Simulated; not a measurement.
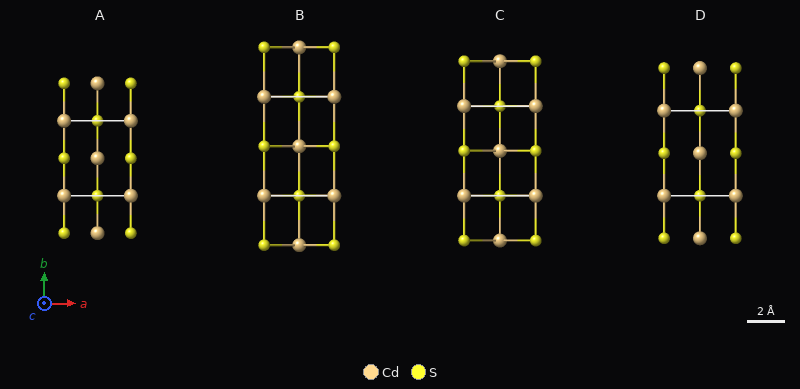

4 geometries from one relaxation of a crystal of CdS (a generated structure, set up in Immm) (coarse preliminary run), in shuffled order. Style: ball-and-stick. Shown: the conventional cell (2 times the calculation's cell), along the c axis. Lengths and directions refer to the drawn axes.

These are results of an electronic-structure code, DFT PBE, scalar-relativistic, plane waves, PAW, not measurements. Settings: plane-wave cutoff 420 eV; k-point mesh 6 × 6 × 6; occupations gaussian; smearing width 0.1 eV; no spin polarisation; cell and atoms relaxed; force threshold 0.04 eV/Å; at most 70 steps.

**Put them in the order of the run, from the start to the converged end.**

A, D, C, B. They are steps 0, 4, 8, 16, at +1127 meV per atom, +458 meV per atom, +125 meV per atom relative to the last. After 14 accepted moves (16 points after the start) the energy has fallen by 1127 meV per atom. All forces vanish by symmetry, so only the cell relaxes. Pressure: 20.56 GPa at the start and 0.05 GPa at the end. The SCF was repeated twice at an unchanged geometry on a basis and grid sized afresh for the cell, which shifted the energy by 25.5 meV per atom at most. No atom moves by more than 0.005 Å relative to the cell. Cell: a 3.699 → 3.890 Å (+5.1 %), b 4.153 → 5.483 Å (+32.0 %), c 6.828 → 3.889 Å (−43.0 %). Volume −20.9 %. Some distances before and after: Cd–S 3.883 → 2.750 Å, Cd–S 2.076 → 2.741 Å. New near contacts form: Cd–S (3.88 → 2.75 Å). Within 0.06 Å the space group is Immm at the start and Fm-3m at the end; at a tighter tolerance it can be lower.

A run of the PBE cell relaxation behind this (2 atoms in its input) took 2.3 min (wall time) on one thread of Intel Xeon at 2.5 GHz (Skylake/Cascade Lake), with a peak memory of 0.37 GiB. Command: `dft run input.yaml --threads 1 --pin off --max-ram 2560MiB --backend cpu --events-out ev --progress --plain --runs-dir out`. The host was shared with other jobs. The program was a development build.
